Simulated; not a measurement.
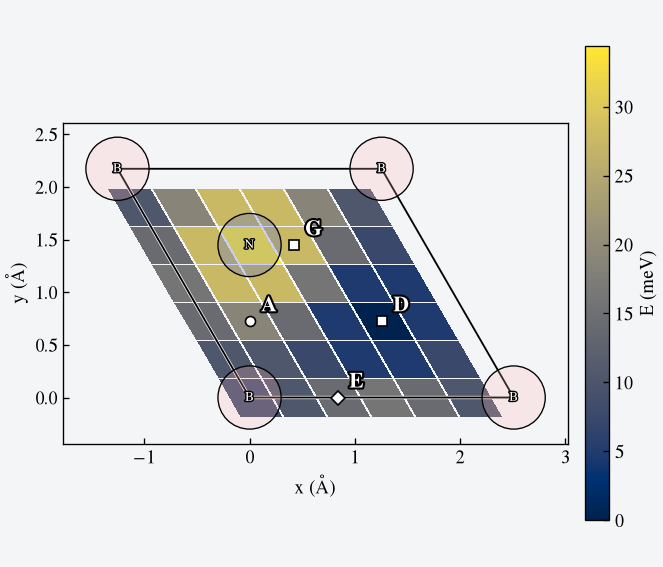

CO on a two-dimensional sheet of BN of the honeycomb type (8 atoms of substrate and one adsorbate in a 2 × 2 cell). CO (O end down) is moved over the surface cell at a fixed height above a rigid substrate; the origin of the map has the adsorbate above B1; the height is held at 2.90 Å. Places are given modulo a cell vector. The map is drawn in real space over the plane of the surface. The grid has 6 × 6 points; 10 points were computed and 26 follow by symmetry. Places are given in fractions of the 1 × 1 surface cell. Energies: meV, counted from the lowest grid point. At a fixed height the lowest place need not be the adsorption site. All numbers below come from DFT PBE+D3(BJ), scalar-relativistic, plane waves, PAW. Settings: cutoff 420 eV, k-mesh 6×6×1, gaussian smearing 0.05 eV, no spin polarisation.

The picture shows one coloured cell a grid point, labelled circles for the atoms of the top layer, the outline of one cell of the plane, lettered points.

Q: What kind of point is each of A, D, E: minimum, saddle, maximum or slope?

A: A: on a slope; D: minimum; E: on a slope. (In these two coordinates alone; a stationary point may lie a little off the grid point.)

Q: Rank the lettered points by energy, lowest first.

A: D (0.0 meV), E (14.2 meV), A (18.9 meV), G (27.6 meV).

PAW datasets: the set soft_1.

The run behind this (10 atoms in its input) took 4.1 min on one thread of Arm Neoverse V1. Launch command: `dft run input.yaml --threads 1 --pin off --max-ram 3072MiB --backend cpu --events-out ev --progress --plain --runs-dir out`. The host was shared, so the time is rough. The program was a development build.
